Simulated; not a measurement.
Mg (Im-3m, No. 229): the geometry given to an electronic-structure calculation, possibly off equilibrium; the starting structure was generated, so it need not be a known form of this composition.

```
CELL_PARAMETERS angstrom
3.55767 0.00000 0.00000
0.00000 3.55767 0.00000
0.00000 0.00000 3.55767
ATOMIC_POSITIONS crystal
Mg 0.00000 0.00000 0.00000
Mg 0.50000 0.50000 0.50000
```

Q: What will a projected-potential map along [211] show? Computed as the sum of neutral-atom potentials (tabulated electron scattering factors, B = 0.5 Å²) projected along the beam and smoothed by 0.25 Å; brighter is more positive.

A: The columns repeat on a rectangular net of 1.03 × 2.52 Å (plane group p2mm). All columns are alike (Mg). The shortest distance between visible columns is 1.03 Å in projection. Along the beam the structure repeats every 8.71 Å (by the cell; the image doesn't show it).

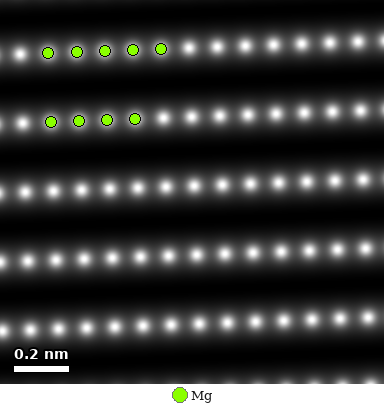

The simulated image, with the columns of the model marked in one corner.

Q: What mean inner potential do neutral atoms give for this crystal?

A: About 11 V (the sum of the forward scattering factors over the cell volume; bonding usually lowers the true value).

Time and hardware: the r2SCAN single point behind this took 9.1 s of wall time on 2 threads (processor not recorded). The program was a development build.
